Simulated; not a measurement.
Consider La₈Ga₁₅ (cell with a defect).

Input file:

```
crystal:
  lattice:
    - [4.2707382985, -7.3971357189, 0.0]
    - [4.2707382985, 7.3971357189, 0.0]
    - [0.0, 0.0, 8.7717618572]
  atoms:
    - { symbol: La, position: [0.0, 0.5, 0.5] }
    - { symbol: La, position: [0.0, 0.5, 0.0] }
    - { symbol: La, position: [0.5, 0.5, 0.5] }
    - { symbol: La, position: [0.5, 0.5, 0.0] }
    - { symbol: La, position: [0.0, 0.0, 0.5] }
    - { symbol: La, position: [0.0, 0.0, 0.0] }
    - { symbol: La, position: [0.5, 0.0, 0.5] }
    - { symbol: La, position: [0.5, 0.0, 0.0] }
    - { symbol: Ga, position: [0.3333333333, 0.1666666667, 0.75] }
    - { symbol: Ga, position: [0.8333333333, 0.1666666667, 0.25] }
    - { symbol: Ga, position: [0.8333333333, 0.1666666667, 0.75] }
    - { symbol: Ga, position: [0.3333333333, 0.6666666667, 0.25] }
    - { symbol: Ga, position: [0.3333333333, 0.6666666667, 0.75] }
    - { symbol: Ga, position: [0.8333333333, 0.6666666667, 0.25] }
    - { symbol: Ga, position: [0.8333333333, 0.6666666667, 0.75] }
    - { symbol: Ga, position: [0.6628178346, 0.3258438332, 0.2591136398] }
    - { symbol: Ga, position: [0.6666666667, 0.3333333333, 0.75] }
    - { symbol: Ga, position: [0.1515778886, 0.3249950062, 0.2442303473] }
    - { symbol: Ga, position: [0.1666666667, 0.3333333333, 0.75] }
    - { symbol: Ga, position: [0.6666666667, 0.8333333333, 0.25] }
    - { symbol: Ga, position: [0.6666666667, 0.8333333333, 0.75] }
    - { symbol: Ga, position: [0.1728963079, 0.8344706558, 0.249702469] }
    - { symbol: Ga, position: [0.1666666667, 0.8333333333, 0.75] }
basis:
  ecutwfc: 420
  xc_grid: 2
kpoints:
  mp_grid: { grid: [3, 3, 3], shift: [0.0, 0.0, 0.0] }
hamiltonian:
  xc: pbesol
scf:
  occupations: { method: gaussian, width: 0.05 }
output:
  forces: true
  stress: false
  eigenvalues: true
  write_density: true
  write_potential: true
  elf: true
  volumetric_format: npy
relax:
  adjacent_minimum: "off"
  f_tol: 0.03
  max_steps: 40
```

Command:

```sh
dft run input.yaml --threads 8 --pin off --max-ram 14336MiB --backend cpu --events-out ev --progress --plain --runs-dir out
```

The fields are those of the run's last geometry, not of the input's.

Built by placing these elements on a known structure type; computed without spin polarisation.

All numbers below come from DFT PBEsol, scalar-relativistic, plane waves, PAW.

> Predict the valence pseudo-density and electron localisation function between the atoms.

Ga–Ga (2.48 Å): ρ at the midpoint is about 0.36 e/Å³; the ELF is about 0.50 at the midpoint.
La–Ga (3.26 Å): ρ at the midpoint is about 0.15 e/Å³; the ELF is about 0.20 at the midpoint (no localised pair shows between them).
La–Ga (3.31 Å): ρ at the midpoint is about 0.14 e/Å³; the ELF is about 0.15 at the midpoint; no shared electron pair shows on this line.

> Does the calculation give a band gap?

It has no gap at the Fermi level at this level of theory.

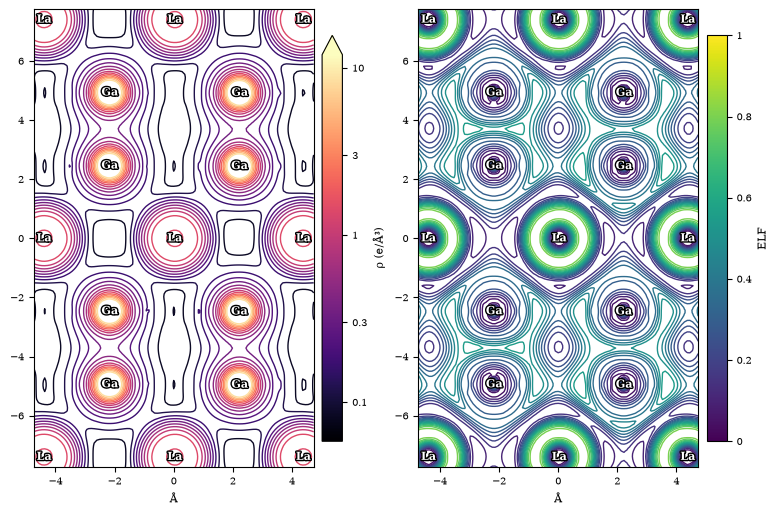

Computed valence pseudo-density and electron localisation function on the (110) plane of the calculation cell, in this order. 

Core electrons are frozen (PAW), and the valence fields are smoothed inside the atomic spheres.

Cost: the PBEsol relaxation behind this (23 atoms in its input) took 2.5 min (wall time) on 8 threads of Arm Neoverse V1, with a peak memory of 3.9 GiB. The host was shared with other jobs. The program was a development build.
